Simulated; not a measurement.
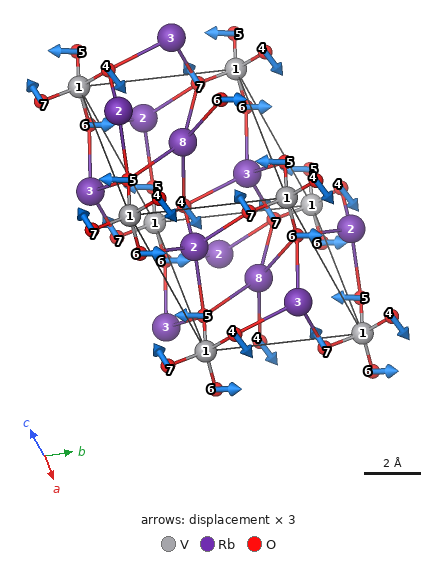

A relaxation of a crystal of Rb₃VO₄ (a generated structure, set up in I-42m). The starting structure is drawn; blue arrows show the displacements (the part carried along by the change of the cell is left out), 3 times their true length.

Style: ball-and-stick. Shown: the cell of the calculation, from a free direction.

The start is a swapped structure.

Level of theory: DFT, PAW plane waves, PBEsol. Settings: plane-wave cutoff 420 eV; k-point mesh 6 × 6 × 6; occupations fermi dirac; smearing width 0.05 eV; no spin polarisation; cell and atoms relaxed; at most 80 steps.

Describe the change and its energy.

Answer. The largest moves relative to the cell, 0.37 Å, are those of O4, O5, O6 and O7. O5 goes along [−1 −3 0]. Rb and V stay in place. Cell: a = b = c 6.112 → 5.991 Å (−2.0 %), α 118.9° → 111.4°, β 118.9° → 111.4°, γ 91.9° → 105.6°. Volume +0.6 %. Among the contacts that change: O4–Rb8 3.753 → 2.981 Å, O4–Rb8 (another image) 3.008 → 3.511 Å, Rb2–O4 2.655 → 2.707 Å, V1–O4 1.700 → 1.720 Å. New near contacts form: O4–Rb8 (3.75 → 2.98 Å), O5–Rb8 (3.75 → 2.98 Å), O6–Rb8 (3.75 → 2.98 Å), O7–Rb8 (3.75 → 2.98 Å). Bond angles that change, for instance: O4–Rb2–O6 120.5° → 144.8°, O4–V1–O6 123.3° → 109.6°, Rb2–O5–Rb3 111.6° → 123.7°. The space group stays I-42m (No. 121). The energy falls by 55.5 meV per atom in 14 accepted moves (18 points after the start). The largest force component goes from 1 to 0.00049 eV/Å. The pressure goes from 2.94 to 0.01 GPa. The line search rejected the trial step at point 10 of the run, counted from 0. The SCF was repeated 3 times at an unchanged geometry on a basis and grid sized afresh for the cell, which shifted the energy by 7.3 meV per atom at most. Cost: 3.9 min on 2 threads of Arm Neoverse V1 (shared host), peak memory 0.52 GiB.
